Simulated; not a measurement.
# Si96C95 (charge +2): single-point calculation (part 3 of 3)

The same run, continued: Si96C95 (defect cell, 191 atoms in the cell, total charge +2); DFT, HSE06, PAW, plane waves; cutoff 420 eV, 1×1×1 k-mesh, Fermi–Dirac smearing of 0.01 eV.

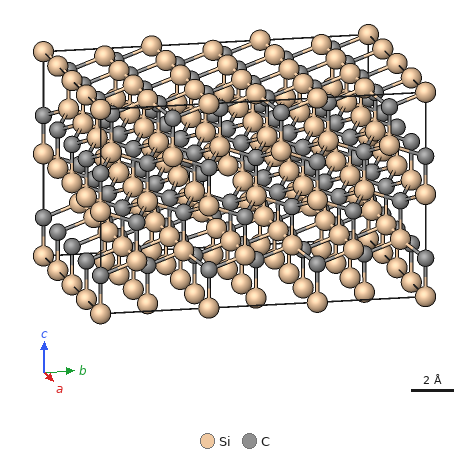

Fig. 1: The structure as given in the input (ball-and-stick view of the cell of the calculation, seen slightly off an axis).

**Input file**
```yaml
crystal:
  lattice:
    - [12.312272, 0.000000, 0.000000]
    - [0.000000, 15.994110, 0.000000]
    - [0.000000, 0.000000, 10.075947]
  atoms:
    - { symbol: Si, position: [0.000077, 0.999778, 0.500080] }
    - { symbol: Si, position: [0.250142, 0.999890, 0.500113] }
    - { symbol: Si, position: [0.124827, 0.166371, 0.500178] }
    - { symbol: Si, position: [0.000089, 0.332988, 0.500262] }
    - { symbol: Si, position: [0.500075, 0.999719, 0.500100] }
    - { symbol: Si, position: [0.375199, 0.165624, 0.500646] }
    - { symbol: Si, position: [0.248848, 0.332727, 0.501169] }
    - { symbol: Si, position: [0.124039, 0.500674, 0.500605] }
    - { symbol: Si, position: [0.000001, 0.667085, 0.500112] }
    - { symbol: Si, position: [0.749974, 0.999906, 0.500128] }
    - { symbol: Si, position: [0.624952, 0.165600, 0.500648] }
    - { symbol: Si, position: [0.500144, 0.326764, 0.503669] }
    - { symbol: Si, position: [0.367909, 0.503254, 0.503466] }
    - { symbol: Si, position: [0.249002, 0.667151, 0.500591] }
    - { symbol: Si, position: [0.125036, 0.833380, 0.500091] }
    - { symbol: Si, position: [0.875362, 0.166336, 0.500161] }
    - { symbol: Si, position: [0.751318, 0.332667, 0.501146] }
    - { symbol: Si, position: [0.631899, 0.503029, 0.503245] }
    - { symbol: Si, position: [0.500086, 0.667884, 0.501103] }
    - { symbol: Si, position: [0.375096, 0.833618, 0.500138] }
    - { symbol: Si, position: [0.875891, 0.500640, 0.500672] }
    - { symbol: Si, position: [0.751082, 0.667126, 0.500627] }
    - { symbol: Si, position: [0.625070, 0.833621, 0.500153] }
    - { symbol: Si, position: [0.875060, 0.833417, 0.500115] }
    - { symbol: Si, position: [0.000076, 0.110801, 0.249986] }
    - { symbol: Si, position: [0.249821, 0.110922, 0.249805] }
    - { symbol: Si, position: [0.124643, 0.277331, 0.249878] }
    - { symbol: Si, position: [0.000075, 0.444183, 0.249541] }
    - { symbol: Si, position: [0.500045, 0.110877, 0.249809] }
    - { symbol: Si, position: [0.373952, 0.277175, 0.249153] }
    - { symbol: Si, position: [0.248960, 0.443902, 0.249127] }
    - { symbol: Si, position: [0.124887, 0.611302, 0.249732] }
    - { symbol: Si, position: [0.000030, 0.777980, 0.249976] }
    - { symbol: Si, position: [0.750292, 0.110903, 0.249791] }
    - { symbol: Si, position: [0.626166, 0.277145, 0.249125] }
    - { symbol: Si, position: [0.500138, 0.444455, 0.239241] }
    - { symbol: Si, position: [0.375072, 0.612212, 0.249137] }
    - { symbol: Si, position: [0.250067, 0.778107, 0.249791] }
    - { symbol: Si, position: [0.125048, 0.944451, 0.249978] }
    - { symbol: Si, position: [0.875507, 0.277306, 0.249858] }
    - { symbol: Si, position: [0.751192, 0.443858, 0.249130] }
    - { symbol: Si, position: [0.625068, 0.612233, 0.249128] }
    - { symbol: Si, position: [0.500080, 0.778416, 0.249902] }
    - { symbol: Si, position: [0.375017, 0.944579, 0.250002] }
    - { symbol: Si, position: [0.875180, 0.611290, 0.249795] }
    - { symbol: Si, position: [0.750057, 0.778125, 0.249812] }
    - { symbol: Si, position: [0.625088, 0.944574, 0.249997] }
    - { symbol: Si, position: [0.875043, 0.944469, 0.249988] }
    - { symbol: Si, position: [0.124919, 0.055350, 0.750180] }
    - { symbol: Si, position: [0.000042, 0.221905, 0.750259] }
    - { symbol: Si, position: [0.374964, 0.055233, 0.750277] }
    - { symbol: Si, position: [0.249553, 0.221757, 0.750440] }
    - { symbol: Si, position: [0.124578, 0.388631, 0.750446] }
    - { symbol: Si, position: [0.999994, 0.555834, 0.750375] }
    - { symbol: Si, position: [0.625117, 0.055208, 0.750282] }
    - { symbol: Si, position: [0.500057, 0.221131, 0.750367] }
    - { symbol: Si, position: [0.373954, 0.388353, 0.750687] }
    - { symbol: Si, position: [0.248997, 0.556078, 0.750234] }
    - { symbol: Si, position: [0.124816, 0.722545, 0.750247] }
    - { symbol: Si, position: [0.000035, 0.888896, 0.750122] }
    - { symbol: Si, position: [0.875157, 0.055323, 0.750174] }
    - { symbol: Si, position: [0.750547, 0.221734, 0.750415] }
    - { symbol: Si, position: [0.626119, 0.388340, 0.750718] }
    - { symbol: Si, position: [0.500024, 0.556579, 0.750638] }
    - { symbol: Si, position: [0.374924, 0.722825, 0.750359] }
    - { symbol: Si, position: [0.249985, 0.889028, 0.750154] }
    - { symbol: Si, position: [0.875488, 0.388624, 0.750462] }
    - { symbol: Si, position: [0.750964, 0.556082, 0.750202] }
    - { symbol: Si, position: [0.625134, 0.722838, 0.750386] }
    - { symbol: Si, position: [0.500037, 0.889030, 0.750201] }
    - { symbol: Si, position: [0.875210, 0.722535, 0.750277] }
    - { symbol: Si, position: [0.750092, 0.889011, 0.750166] }
    - { symbol: Si, position: [0.000057, 0.999884, 0.999984] }
    - { symbol: Si, position: [0.249940, 0.000019, 0.999982] }
    - { symbol: Si, position: [0.124816, 0.166344, 0.999969] }
    - { symbol: Si, position: [0.000051, 0.332917, 0.999956] }
    - { symbol: Si, position: [0.500051, 0.000046, 0.000007] }
    - { symbol: Si, position: [0.374610, 0.166413, 0.999877] }
    - { symbol: Si, position: [0.249390, 0.332885, 0.999738] }
    - { symbol: Si, position: [0.124689, 0.499748, 0.999800] }
    - { symbol: Si, position: [0.000007, 0.666835, 0.999996] }
    - { symbol: Si, position: [0.750168, 0.999995, 0.999973] }
    - { symbol: Si, position: [0.625482, 0.166390, 0.999848] }
    - { symbol: Si, position: [0.500033, 0.333390, 0.998752] }
    - { symbol: Si, position: [0.375199, 0.499916, 0.998697] }
    - { symbol: Si, position: [0.250059, 0.667133, 0.999803] }
    - { symbol: Si, position: [0.125047, 0.833513, 0.999968] }
    - { symbol: Si, position: [0.875307, 0.166327, 0.999972] }
    - { symbol: Si, position: [0.750691, 0.332865, 0.999714] }
    - { symbol: Si, position: [0.624866, 0.499915, 0.998705] }
    - { symbol: Si, position: [0.500047, 0.667415, 0.999682] }
    - { symbol: Si, position: [0.375034, 0.833733, 0.999975] }
    - { symbol: Si, position: [0.875312, 0.499745, 0.999826] }
    - { symbol: Si, position: [0.750008, 0.667141, 0.999835] }
    - { symbol: Si, position: [0.625080, 0.833732, 0.999964] }
    - { symbol: Si, position: [0.875036, 0.833514, 0.999973] }
    - { symbol: C, position: [0.000068, 0.999896, 0.187391] }
    - { symbol: C, position: [0.250096, 0.000040, 0.187411] }
    - { symbol: C, position: [0.125043, 0.166611, 0.187411] }
    - { symbol: C, position: [0.000105, 0.333291, 0.187432] }
    - { symbol: C, position: [0.500058, 0.000084, 0.187428] }
    - { symbol: C, position: [0.375146, 0.166749, 0.187411] }
    - { symbol: C, position: [0.249930, 0.333273, 0.187379] }
    - { symbol: C, position: [0.125138, 0.500039, 0.187407] }
    - { symbol: C, position: [0.000053, 0.666633, 0.187457] }
    - { symbol: C, position: [0.750038, 0.000031, 0.187401] }
    - { symbol: C, position: [0.625017, 0.166713, 0.187393] }
    - { symbol: C, position: [0.500105, 0.333157, 0.189426] }
    - { symbol: C, position: [0.374882, 0.500129, 0.189389] }
    - { symbol: C, position: [0.250089, 0.666603, 0.187380] }
    - { symbol: C, position: [0.125098, 0.833272, 0.187408] }
    - { symbol: C, position: [0.875130, 0.166595, 0.187406] }
    - { symbol: C, position: [0.750280, 0.333228, 0.187370] }
    - { symbol: C, position: [0.625425, 0.500151, 0.189373] }
    - { symbol: C, position: [0.500067, 0.666862, 0.187311] }
    - { symbol: C, position: [0.375071, 0.833409, 0.187396] }
    - { symbol: C, position: [0.875084, 0.500015, 0.187440] }
    - { symbol: C, position: [0.750062, 0.666617, 0.187371] }
    - { symbol: C, position: [0.625071, 0.833413, 0.187372] }
    - { symbol: C, position: [0.875033, 0.833280, 0.187409] }
    - { symbol: C, position: [0.000041, 0.999910, 0.687367] }
    - { symbol: C, position: [0.250055, 0.000106, 0.687380] }
    - { symbol: C, position: [0.124992, 0.166597, 0.687399] }
    - { symbol: C, position: [0.000048, 0.333230, 0.687442] }
    - { symbol: C, position: [0.500034, 0.000137, 0.687389] }
    - { symbol: C, position: [0.375033, 0.166894, 0.687529] }
    - { symbol: C, position: [0.249867, 0.333229, 0.687725] }
    - { symbol: C, position: [0.125138, 0.499838, 0.687524] }
    - { symbol: C, position: [0.000000, 0.666598, 0.687415] }
    - { symbol: C, position: [0.750025, 0.000094, 0.687363] }
    - { symbol: C, position: [0.625060, 0.166865, 0.687543] }
    - { symbol: C, position: [0.500057, 0.334432, 0.687211] }
    - { symbol: C, position: [0.376250, 0.499432, 0.687142] }
    - { symbol: C, position: [0.250237, 0.666565, 0.687530] }
    - { symbol: C, position: [0.125119, 0.833295, 0.687385] }
    - { symbol: C, position: [0.875113, 0.166579, 0.687398] }
    - { symbol: C, position: [0.750239, 0.333202, 0.687735] }
    - { symbol: C, position: [0.623716, 0.499362, 0.687033] }
    - { symbol: C, position: [0.500030, 0.666841, 0.687696] }
    - { symbol: C, position: [0.375043, 0.833443, 0.687393] }
    - { symbol: C, position: [0.874879, 0.499827, 0.687536] }
    - { symbol: C, position: [0.749777, 0.666538, 0.687503] }
    - { symbol: C, position: [0.625026, 0.833447, 0.687381] }
    - { symbol: C, position: [0.874926, 0.833282, 0.687364] }
    - { symbol: C, position: [0.000139, 0.110998, 0.437978] }
    - { symbol: C, position: [0.250203, 0.111483, 0.437902] }
    - { symbol: C, position: [0.125061, 0.277751, 0.437997] }
    - { symbol: C, position: [0.000102, 0.444180, 0.437821] }
    - { symbol: C, position: [0.500091, 0.111319, 0.437955] }
    - { symbol: C, position: [0.374790, 0.278923, 0.437329] }
    - { symbol: C, position: [0.250939, 0.443780, 0.437364] }
    - { symbol: C, position: [0.125149, 0.611039, 0.437946] }
    - { symbol: C, position: [0.000056, 0.777786, 0.437984] }
    - { symbol: C, position: [0.750002, 0.111504, 0.437874] }
    - { symbol: C, position: [0.625424, 0.278839, 0.437341] }
    - { symbol: C, position: [0.376402, 0.610808, 0.437319] }
    - { symbol: C, position: [0.250476, 0.777508, 0.437896] }
    - { symbol: C, position: [0.125289, 0.944392, 0.437997] }
    - { symbol: C, position: [0.875198, 0.277689, 0.437995] }
    - { symbol: C, position: [0.749228, 0.443615, 0.437330] }
    - { symbol: C, position: [0.623684, 0.610733, 0.437270] }
    - { symbol: C, position: [0.500080, 0.777854, 0.437971] }
    - { symbol: C, position: [0.375099, 0.944521, 0.437975] }
    - { symbol: C, position: [0.874916, 0.610969, 0.437972] }
    - { symbol: C, position: [0.749662, 0.777513, 0.437879] }
    - { symbol: C, position: [0.625064, 0.944517, 0.437950] }
    - { symbol: C, position: [0.874899, 0.944473, 0.437967] }
    - { symbol: C, position: [0.125022, 0.055502, 0.938033] }
    - { symbol: C, position: [0.000076, 0.222158, 0.938065] }
    - { symbol: C, position: [0.375085, 0.055675, 0.938096] }
    - { symbol: C, position: [0.249978, 0.222183, 0.938128] }
    - { symbol: C, position: [0.125003, 0.388833, 0.938143] }
    - { symbol: C, position: [0.000017, 0.555528, 0.938152] }
    - { symbol: C, position: [0.625030, 0.055650, 0.938089] }
    - { symbol: C, position: [0.500069, 0.222562, 0.938458] }
    - { symbol: C, position: [0.375037, 0.388884, 0.938286] }
    - { symbol: C, position: [0.250373, 0.555399, 0.938352] }
    - { symbol: C, position: [0.125067, 0.722132, 0.938094] }
    - { symbol: C, position: [0.000028, 0.888776, 0.938017] }
    - { symbol: C, position: [0.875079, 0.055498, 0.938029] }
    - { symbol: C, position: [0.750171, 0.222166, 0.938118] }
    - { symbol: C, position: [0.625128, 0.388872, 0.938317] }
    - { symbol: C, position: [0.500060, 0.555616, 0.938275] }
    - { symbol: C, position: [0.375051, 0.722345, 0.938093] }
    - { symbol: C, position: [0.250045, 0.888942, 0.938039] }
    - { symbol: C, position: [0.875143, 0.388824, 0.938161] }
    - { symbol: C, position: [0.749700, 0.555375, 0.938421] }
    - { symbol: C, position: [0.625050, 0.722343, 0.938090] }
    - { symbol: C, position: [0.500052, 0.889008, 0.938060] }
    - { symbol: C, position: [0.874983, 0.722133, 0.938079] }
    - { symbol: C, position: [0.750049, 0.888939, 0.938030] }
  symmetry: { detect: false }
kpoints:
  mp_grid: { grid: [1, 1, 1], shift: [0.25, 0.25, 0.25] }
hamiltonian:
  xc: hse06
total_charge: 2
scf:
  occupations: { method: fermi_dirac, width: 0.01 }
output:
  forces: true
  eigenvalues: true
  populations: true
  charged_corrections: { epsilon: 9.7 }
  eigenstates: { kpoints: [[0.25, 0.25, 0.25]], e_range: [-6.0, 6.0], localisation: true }
```

Launched with:
```bash
dft run in.yaml --threads 32 --pin off --max-ram 171000MiB --runs-dir r --events-out ev --progress --plain --backend cuda --devices 0,
```

**Key numbers**

- outcome: converged
- electrons treated: 762
- free energy: −84994.1625 eV
- Fermi energy: 10.068 eV
- largest force (length of the vector): 0.250 eV/Å
- hardware: 1 × NVIDIA GB300 Max-Q, 32 threads of Arm Neoverse-V2, 180 GiB of memory available, shared host
- wall time: 78 s (CPU time 8.9 min)
- peak memory: 8.6 GiB

The k-point mesh may be coarse for a cell of this size, so the results may not be converged.
